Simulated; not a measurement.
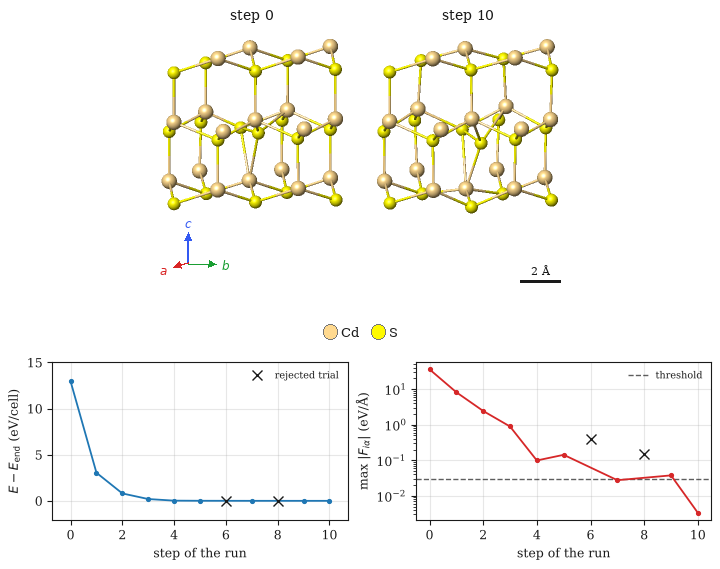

First and last geometry of a relaxation of a defect cell of composition Cd48S49 (cell charge −1), with the history of the run. The picture is a ball-and-stick view of the atoms within 5.8 Å of the atom that moves most (axes of the cell of the calculation (origin shifted)), seen slightly off an axis.

The calculation used an electronic-structure code, DFT, PBEsol, PAW, plane waves. Set-up: plane-wave cutoff 420 eV; k-point mesh 1 × 1 × 1; mesh shifted by (0.25, 0.25, 0.25); collinear spin; atoms relaxed in a fixed cell; force threshold 0.03 eV/Å; at most 80 steps.

**Read the history and describe the run.**

It converged. Over 8 accepted moves (10 points after the start) the energy falls by 12.962 eV per cell of the calculation. The largest force component goes from 36 to 0.0033 eV/Å. The line search rejected the trial steps at points 6, 8 of the run, counted from 0. The forces were under the threshold at step 7 (counted from 0), but the run went on from there. An S atom moves most: 0.77 Å along [−3 1 −3]. Largest moves by element: S 0.77 Å, Cd 0.44 Å. The cell doesn't change. Some distances before and after: Cd–S 1.596 → 2.483 Å, Cd–S 1.964 → 2.493 Å, Cd–S 2.810 → 3.159 Å, Cd–S 2.763 → 2.544 Å. Among the angles between lasting bonds that change: Cd–S–S 137.5° → 117.0°, Cd–S–S 66.9° → 85.2°, S–Cd–S 112.1° → 93.9°. The program noted that the starting moments weren't kept. Cost: 50 s on 1 × NVIDIA GB300 Max-Q with 8 threads of Arm Neoverse-V2, peak memory 2.9 GiB.

Limits of the set-up: the cell is charged, on a uniform background, and energies carry no finite-size correction.
